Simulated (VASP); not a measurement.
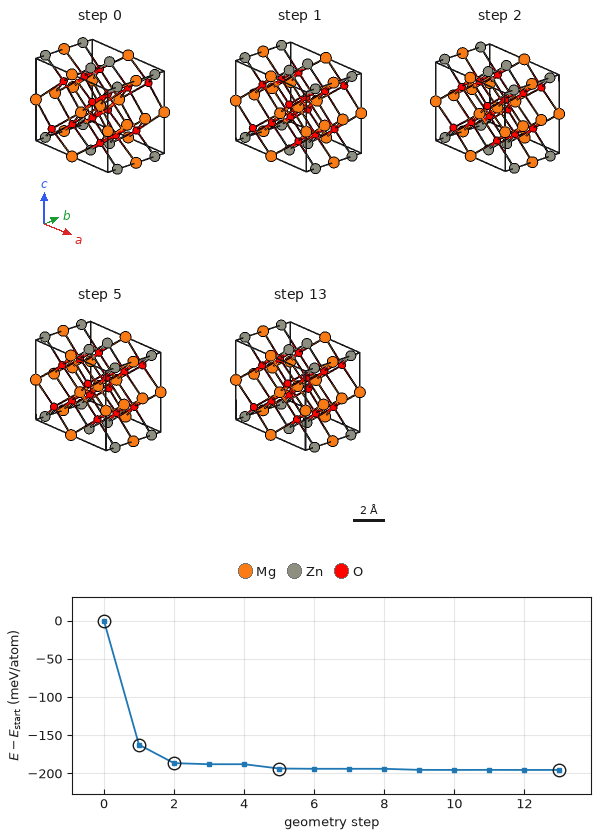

Frames of a relaxation of crystalline Mg2ZnO3 (a generated structure, set up in C2/m), marked on the history of the run. Style: ball-and-stick. Shown: the conventional cell (2 times the calculation's cell), slightly off an axis. Lengths and directions refer to the drawn axes.

The run lets cell and atoms move.

All numbers below come from Kohn-Sham DFT of a periodic cell, PBE, VASP PAW PBE potentials, recommended (VASP 6.6.1).

Input file:
```
SYSTEM = Mg2ZnO3
ALGO     = Fast           ! electronic algorithm
EDIFF    = 1E-4           ! SCF threshold, eV
EDIFFG   = -0.08          ! ionic threshold
ENCUT    = 520            ! plane-wave cutoff, eV
GGA      = PE             ! functional
IBRION   = 2              ! ionic algorithm
ISIF     = 3              ! what is computed and relaxed
ISMEAR   = 0              ! smearing method
LASPH    = .True.         ! aspherical terms in the spheres
LCHARG   = .False.        ! write CHGCAR
LREAL    = Auto         
LWAVE    = .False.        ! write WAVECAR
NELM     = 60             ! most SCF steps
NSW      = 24             ! ionic steps
PREC     = Normal         ! precision mode
SIGMA    = 0.15           ! smearing width, eV
```

Command:
```bash
cat potpaw_PBE.64/Mg/POTCAR potpaw_PBE.64/Zn/POTCAR potpaw_PBE.64/O/POTCAR > POTCAR
mpirun -np 1 vasp_std > vasp.out
```

### What happens along the run?

After 13 geometry steps the energy has fallen by 195 meV per atom. Largest force component: 2.3 eV/Å at the start, 0.038 eV/Å at the end. Pressure: −7.70 GPa at the start and 0.71 GPa at the end. The largest moves relative to the cell, 0.22 Å, are those of O atoms. Largest moves by element: O 0.22 Å, Mg 0.07 Å, Zn 0.01 Å. The volume changes by −9.9 %, with a 5.414 → 5.233 Å (−3.3 %), b 9.383 → 9.065 Å (−3.4 %), c 5.414 → 5.223 Å (−3.5 %). Near-neighbour distances that change, for instance: Mg–O 2.353 → 2.109 Å, Mg–O 2.295 → 2.117 Å, Mg–O 2.248 → 2.133 Å, Mg–O 2.227 → 2.128 Å. Among the angles between lasting bonds that change: O–Mg–O 97.9° → 87.9°, Mg–O–Mg 82.1° → 92.1°, O–Mg–O 82.4° → 91.9°. The space group stays C2/m (No. 12). It ran on 1 thread of AMD EPYC 9R14 (Zen 4), with other jobs on the host. From step 0 to 1: O atoms move most (0.13 Å), volume −7.3 %, energy −162 meV per atom. From step 1 to 2: O atoms move most (0.09 Å), volume −4.9 %, energy −24.2 meV per atom. From step 2 to 5: O atoms move most (0.03 Å), volume +4.0 %, energy −7.0 meV per atom. From step 5 to 13: O atoms move most (0.03 Å), volume −1.7 %, energy −1.9 meV per atom.

Cost: the PBE cell relaxation behind this (12 atoms in its input) took 3 min on one MPI rank of AMD EPYC 9R14 (Zen 4). The machine was shared, so the time is rough.
